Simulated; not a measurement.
Ti₂₄O₄₇: several calculations on one system

Part 1: Relaxation

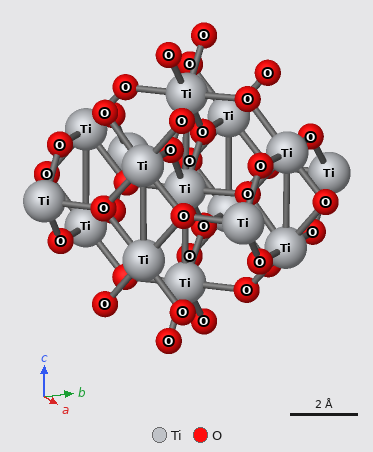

A defect cell of composition Ti24O47, before the relaxation. A ball-and-stick model of the atoms within 5.0 Å of the atom that moves most (axes of the cell of the calculation (origin shifted)), seen slightly off an axis.

Theory: DFT, PBEsol, PAW, plane waves.

Set-up: plane-wave cutoff 420 eV; k-point mesh 1 × 1 × 1; mesh shifted by (0.25, 0.25, 0.25); collinear spin; atoms relaxed in a fixed cell; force threshold 0.03 eV/Å; at most 80 steps.

```
Ti O
1.0
     9.18283    0.00000    0.00000
     0.00000    9.18283    0.00000
     0.00000    0.00000    8.81661
Ti O
24 47
Cartesian
  9.1764 9.1798 8.8143
  9.1595 0.0089 2.9282
  0.0056 0.0089 5.8782
  9.1697 4.5884 8.8163
  0.0192 4.5784 2.9482
  9.1683 4.5903 5.8727
  4.5916 0.0130 8.7923
  4.5788 9.1725 2.9469
  4.5754 0.0272 5.9126
  4.6170 4.6031 8.7986
  4.5488 4.5719 2.9597
  4.5956 4.5569 5.8596
  2.3441 2.3033 1.4680
  2.2697 2.2913 4.3880
  2.2861 2.2912 7.3756
  2.2937 6.8785 1.5108
  2.2888 6.8803 4.4185
  2.2902 6.8923 7.3524
  6.9085 2.3395 1.4952
  6.8841 2.3022 4.4183
  6.8641 2.2847 7.3330
  6.9343 6.8923 1.4724
  6.9129 6.8659 4.3839
  6.9217 6.9098 7.3124
  1.4102 1.3851 8.8072
  1.4046 1.4329 2.9545
  1.4046 1.3842 5.8760
  1.3675 6.0086 8.8148
  1.3700 5.9956 2.9051
  1.3928 5.9874 5.8564
  5.9969 1.4160 0.0233
  6.0074 1.4092 2.9412
  5.9639 1.3771 5.8860
  6.0320 5.9952 0.0218
  5.9979 5.9743 2.9505
  6.0043 6.0087 5.8954
  3.2072 3.1963 8.8071
  3.2369 3.1751 2.9668
  3.2341 3.2201 5.8718
  3.2126 7.7748 0.0042
  3.1935 7.8096 2.9102
  3.1941 7.7811 5.9440
  7.8039 3.1672 0.0295
  7.7883 3.1971 2.9381
  7.8032 3.2162 5.9098
  7.7743 7.7969 0.0392
  7.7691 7.8050 2.9384
  7.8011 7.7944 5.9088
  0.8859 3.6699 1.4587
  0.9027 3.7123 4.4097
  0.8927 3.7004 7.3632
  0.9049 8.2801 1.4771
  0.8866 8.2825 4.3919
  0.9022 8.2652 7.3196
  5.4949 3.6678 1.4722
  5.4891 3.7356 7.3564
  5.5234 8.2887 1.4650
  5.4911 8.3110 4.4031
  5.4854 8.2433 7.3452
  3.7008 0.8766 1.4596
  3.6849 0.9112 4.3894
  3.6753 0.8928 7.3660
  3.7287 5.5139 1.4886
  3.6860 5.5232 4.4291
  3.6823 5.4960 7.3258
  8.2866 0.8731 1.4491
  8.3346 0.9050 4.4391
  8.3137 0.8963 7.3650
  8.2783 5.4643 1.4803
  8.2439 5.5033 4.3918
  8.2945 5.5007 7.3619
```

### Predict the outcome.

After 8 geometry steps the energy has fallen by 1.782 eV per cell of the calculation. The largest force component goes from 1.4 to 0.029 eV/Å. The largest move is that of Ti12, 0.32 Å along [−2 3 3]. By element the largest moves are Ti 0.32 Å, O 0.14 Å. The cell doesn't change. Some distances before and after: Ti11–Ti12 2.900 → 3.311 Å, Ti10–Ti11 2.979 → 2.773 Å, Ti12–O65 1.966 → 1.768 Å, Ti10–Ti12 2.939 → 2.773 Å. Among the angles between lasting bonds that change: Ti11–O64–Ti12 96.0° → 120.7°, Ti10–Ti12–O64 136.8° → 157.1°, O55–Ti11–O64 177.3° → 159.2°. The program noted that the starting moments weren't kept.

After the run, drawn alike:

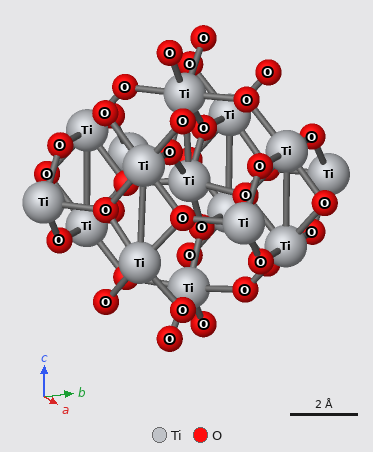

Part 2: Relaxation

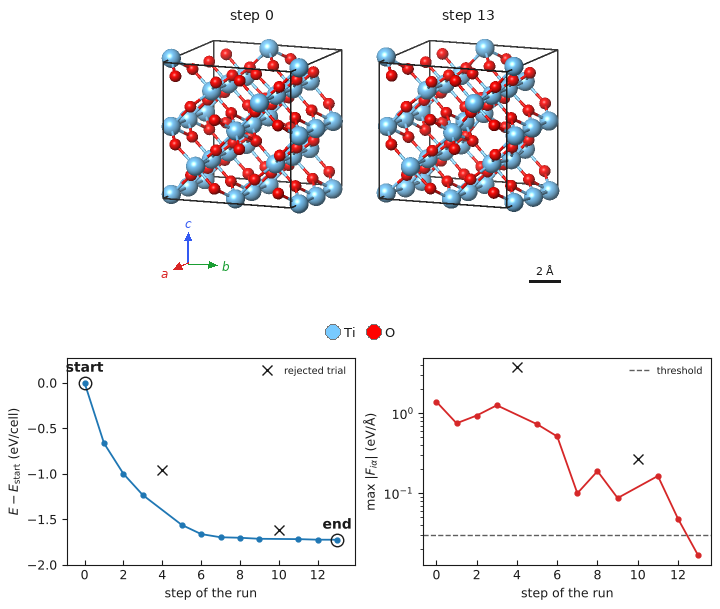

First and last geometry of a relaxation of a defect cell of composition Ti24O47, with the history of the run. The picture is a ball-and-stick view of the cell of the calculation, reduced to other axes (origin shifted), seen slightly off an axis. Lengths and directions refer to the drawn axes.

All numbers below come from DFT, PBEsol, PAW, plane waves. Settings: plane-wave cutoff 420 eV; k-point mesh 1 × 1 × 1; mesh shifted by (0.25, 0.25, 0.25); no spin polarisation; atoms relaxed in a fixed cell; force threshold 0.03 eV/Å; at most 80 steps.

Read the history and describe the run.

It converged. A Ti atom moves most: 0.33 Å roughly along [1 −1 1]. By element the largest moves are Ti 0.33 Å, O 0.14 Å. The cell doesn't change. Near-neighbour distances that change, for instance: Ti–Ti 2.900 → 3.305 Å, O–Ti 2.014 → 1.772 Å, O–Ti 1.966 → 1.767 Å, Ti–Ti 2.979 → 2.781 Å. Among the angles between lasting bonds that change: Ti–O–Ti 96.0° → 121.0°, Ti–Ti–O 136.8° → 158.2°, Ti–Ti–O 139.3° → 158.3°. Over 11 accepted moves (13 points after the start) the energy falls by 1.724 eV per cell of the calculation. Largest force component: 1.4 eV/Å at the start, 0.017 eV/Å at the end. The line search rejected the trial steps at points 4, 10 of the run, counted from 0. Cost: 3.3 min on 7 threads of Arm Neoverse-V2, peak memory 1.8 GiB.

```
step  E − E(0), meV/atom  largest force component, eV/Å      note
   0                0.00                         1.3910          
   1               -9.34                         0.7489          
   2              -14.08                         0.9354          
   3              -17.37                         1.2570          
   4              -13.50                         3.7680  rejected
   5              -21.98                         0.7290          
   6              -23.41                         0.5124          
   7              -23.90                         0.0997          
   8              -23.98                         0.1888          
   9              -24.14                         0.0869          
  10              -22.75                         0.2666  rejected
  11              -24.19                         0.1642          
  12              -24.28                         0.0478          
  13              -24.29                         0.0167
```

Part 3: Defect

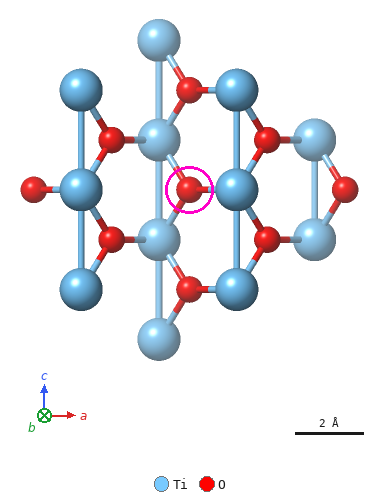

Perfect TiO2. A ball-and-stick model of the atoms within 4.6 Å of one point, in a slice 3.4 Å thick across the line of sight, seen along the b axis.

These are results of an electronic-structure code, DFT, PBEsol, PAW, plane waves, not measurements. (plane-wave cutoff 420 eV; k-point mesh 1 × 1 × 1; mesh shifted by (0.25, 0.25, 0.25); no spin polarisation) Fermi-Dirac smearing of 0.01 eV. The axes drawn are those of the host's conventional cell.

An oxygen atom is taken out (a vacancy) at the ringed place, in charge state 0. The supercell has 72 sites, and the atoms are relaxed at the host's cell.

**How do the neighbours respond?**

Around the empty O site the host had 3 Ti at 1.94 to 1.97 Å; after relaxation the nearest atoms are 3 Ti at 2.24 to 2.26 Å, 4 O at 2.44 to 2.68 Å. Of the host's atoms, a titanium atom moves furthest from its site, by 0.30 Å.

The relaxed defect, seen from the same direction:

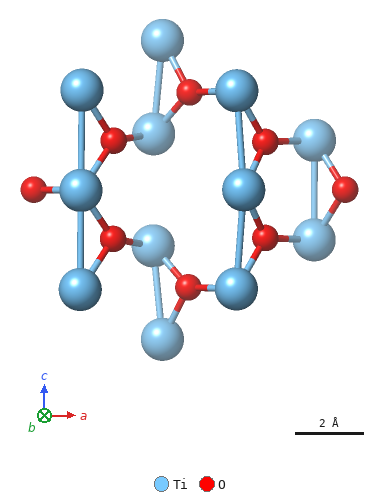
